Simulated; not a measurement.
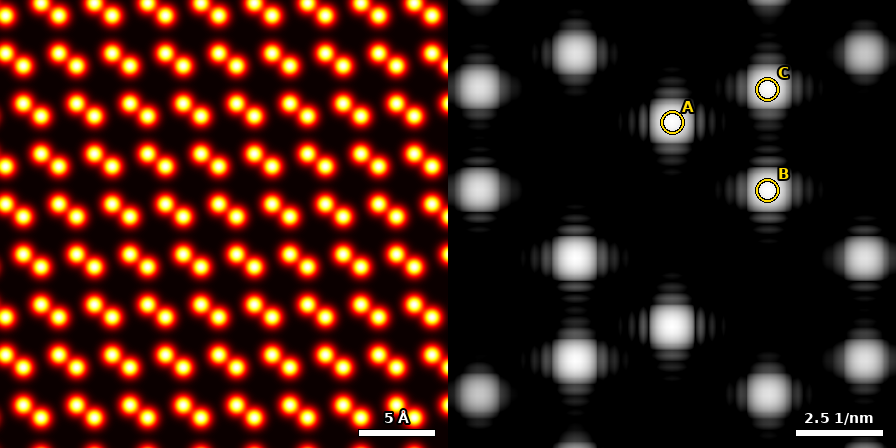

Dark-field STEM-like image of a crystal. Simulated incoherent Z contrast: every atom adds Z^1.7 spread by a probe of 0.85 Å full width; channelling and multiple scattering are left out. The display is stretched by a gamma of 0.65; percentages refer to the linear signal.

The right panel is the modulus of the image's Fourier transform on a logarithmic scale.

Question: Which lattice spacings do the marked spots stand for, and what angle do A and B enclose?

Answer: A: 3.4 Å, B: 3.4 Å, C: 2.1 Å; A and B enclose about 71°.

The crystal is Pt (Fd-3m, No. 227) along [110]; the spots are (-1 1 1), (-1 1 -1) and (-2 2 0). Atomic positions: the input geometry of an electronic-structure calculation (not necessarily at equilibrium); the starting structure was generated, so it need not be a known form of this composition.

Cost: the run behind this (2 atoms in its input) took 2.8 s (wall time) on 2 threads of Arm Neoverse V1. The host was shared, so the time is rough. The program was a development build.
